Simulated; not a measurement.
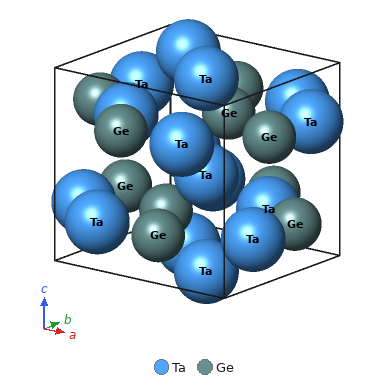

The structure above is drawn in spheres-only style and viewed slightly off an axis. Lines trace the edges of the simulation cell.

```
CELL_PARAMETERS angstrom
7.58737 0.00000 0.00000
-3.79369 6.57086 0.00000
0.00000 0.00000 5.17468
ATOMIC_POSITIONS crystal
Ta 0.33330 0.66670 0.00000
Ta 0.66660 0.33330 0.50000
Ta 0.66670 0.33330 0.00000
Ta 0.33340 0.66670 0.50000
Ge 0.61000 0.00000 0.25000
Ge 0.61000 0.61000 0.75000
Ge 0.00000 0.61000 0.25000
Ge 0.39000 0.00000 0.75000
Ge 0.39000 0.39000 0.25000
Ge 0.00000 0.39000 0.75000
Ta 0.25000 0.00000 0.25000
Ta 0.25000 0.25000 0.75000
Ta 0.00000 0.25000 0.25000
Ta 0.75000 0.00000 0.75000
Ta 0.75000 0.75000 0.25000
Ta 0.00000 0.75000 0.75000
```

Results below were computed with an electronic-structure code, DFT, PAW plane waves, PBE; the settings were wavefunction cutoff 420 eV, Brillouin-zone sampling on a 5×5×7 mesh, Gaussian smearing of 0.052 eV, no spin polarisation. The pressure of the cell is 11 GPa.

Q: List the Bader charges.

A: Ta +0.66 to +0.75 e; Ge -1.19 e.

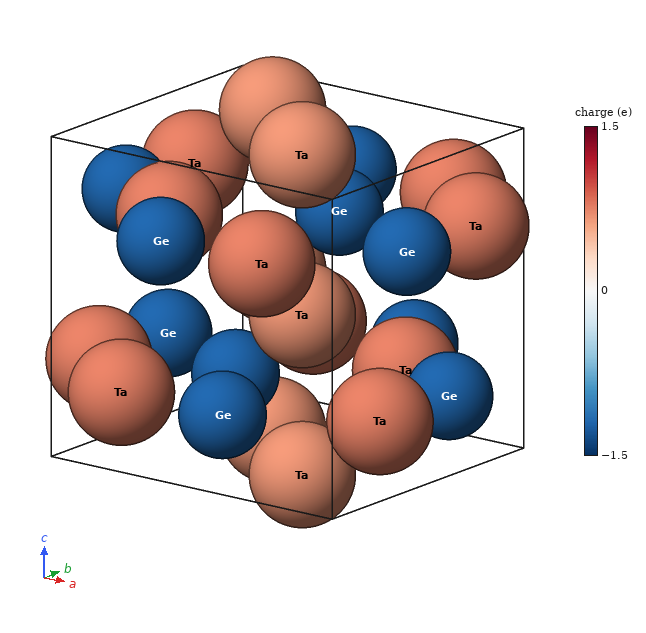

The atoms coloured by those charges.

What is drawn is a generated cell, made by putting these elements into a known structure type (the compound may or may not exist in this form); it hasn't been relaxed. The program was used for an electronic-structure calculation on it.

At this level of theory the cell isn't at rest (compressed, at 11 GPa), so its distances can differ from those at equilibrium, the more so the softer the solid.

Time and hardware: the run behind this (16 atoms in its input) needed 3.4 min (wall time) on one thread (processor not recorded). The program was a development build.
